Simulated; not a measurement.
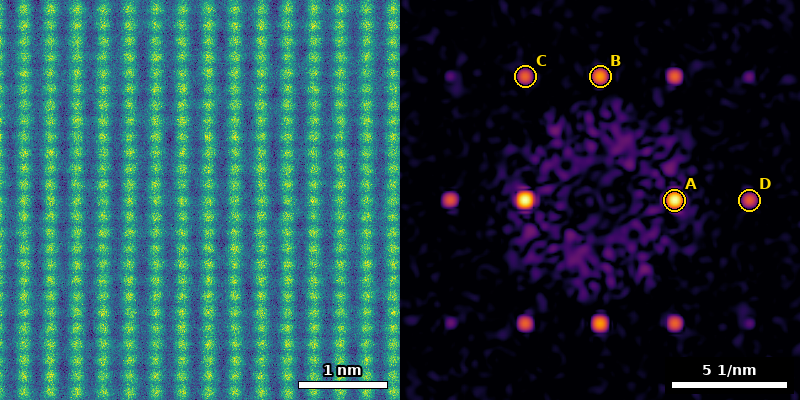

HAADF-like image of Yb (P6_3/mmc, No. 194) along [210]. Simulation: incoherent imaging, intensity Z^1.7 per atom, probe width 1.30 Å, thin sample. The probe carries 25 % of its weight in a tail 2.5 times as wide. The display is stretched by a gamma of 0.65; percentages refer to the linear signal. Shot noise and the speckle of an amorphous layer were added. Atomic positions: the geometry relaxed at fixed volume with DFT r2SCAN, scalar-relativistic, plane waves, PAW; the starting structure was generated, so it need not be a known form of this composition.

The right panel is the modulus of the image's Fourier transform on a logarithmic scale.

a = 3.680 Å, b = 3.680 Å, c = 6.079 Å, α = 90.00°, β = 90.00°, γ = 120.00°

### Index the marked spots and give their plane spacings (the zone axis points at the viewer; indices equivalent by symmetry, or all signs reversed, are as good).

A: (002), d = 3.04 Å; B: (1 -2 0), d = 1.84 Å; C: (1 -2 -2), d = 1.57 Å; D: (004), d = 1.52 Å. A and B enclose 90°, and every spot obeys the zone law hu + kv + lw = 0 for [210].

The r2SCAN fixed-volume relaxation behind this (2 atoms in its input) took 65 s of wall time on 2 threads (processor not recorded). The program was a development build.
